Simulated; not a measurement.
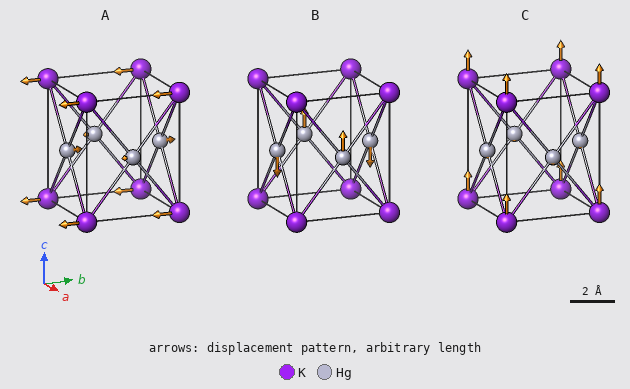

Modes of crystalline KHg$_{2}$ (a generated structure), space group P4/mmm (No. 123), at the zone centre (one member of each degenerate set). The orange arrows give the relative displacements of the atoms. A ball-and-stick model of the cell of the calculation, seen slightly off an axis.

Level of theory: DFT PBE, scalar-relativistic, plane waves, PAW.

The frequencies depend somewhat on the k-mesh and the smearing.

Q: Which are infrared-active and which Raman-active?

A: A is E_u, infrared-active by symmetry (39 cm⁻¹). B is B₂u, silent by symmetry (neither infrared- nor Raman-active) (35 cm⁻¹). C is A₂u, infrared-active by symmetry (101 cm⁻¹). The crystal has a centre of inversion, so no mode is both. In a metal the free carriers screen the infrared response.

The PBE phonon run behind this took 14 min of wall time on one thread of Arm Neoverse V2, with a peak memory of 1.7 GiB. The host was shared, so the time is rough. The program was a development build.
